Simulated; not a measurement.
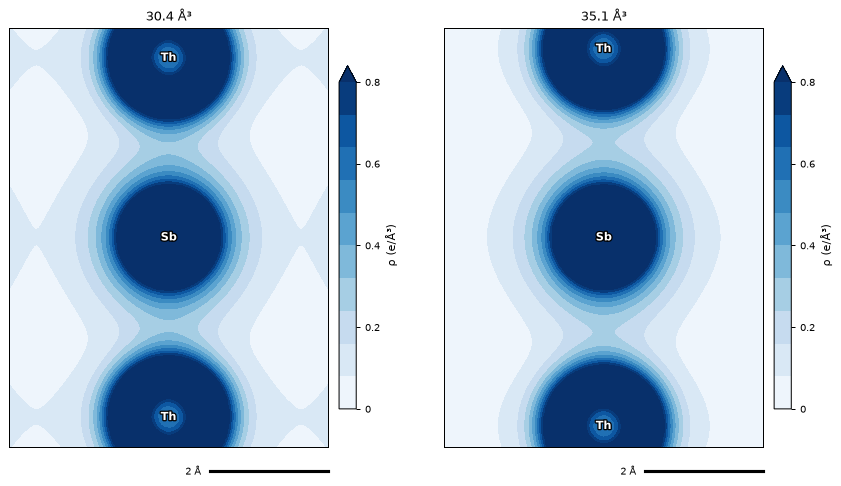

ThSb. The valence electron density of cells scaled evenly to different volumes (given per atom above each panel), on the (101̄) plane of each (indices in the axes of the cell below), at one length scale and on one colour scale.

A generated structure, not necessarily the stable one; built by placing these elements on a known structure type; computed without spin polarisation.

Level of theory: DFT PBEsol, scalar-relativistic, plane waves, PAW.

Core electrons are frozen (PAW), and the valence fields are smoothed inside the atomic spheres.

The largest cell:

```
CELL_PARAMETERS angstrom
0.00000 3.18869 3.45495
3.18869 0.00000 3.45495
3.18869 3.18869 0.00000
ATOMIC_POSITIONS crystal
Th 0.50000 0.50000 0.50000
Sb 0.00000 0.00000 0.00000
```

| volume (Å³/atom) | Th–Sb contact in the plane (Å) | ρ at its midpoint (e/Å³) | pressure (GPa) | 
| --- | --- | --- | --- |
| 30.38 | 3.038 | 0.306 | 4.0 | 
| 31.17 | 3.064 | ? | ? | 
| 35.13 | 3.189 | 0.248 | −6.9 | 

What values belong in the row with question marks?

Over the known rows ln ρ falls by 1.39 per Å of Th–Sb distance (the line through the two), which gives 0.295 e/Å³ at 3.064 Å; the calculation gives 0.295 e/Å³. For the pressure, a straight line in volume between the neighbouring rows gives 2.2 GPa; the calculation gives 1.5, lower because pressure rises ever faster on compression.

Run times: 3 timed runs behind this (PBEsol single point; inputs of 2 atoms) took 10 to 11 s of wall time each, on 2 threads of Arm Neoverse V1. Launch command: `dft run input.yaml --threads 2 --pin off --max-ram 5120MiB --backend cpu --events-out ev --progress --plain --runs-dir out`. The hosts were shared with other jobs. The program was a development build.
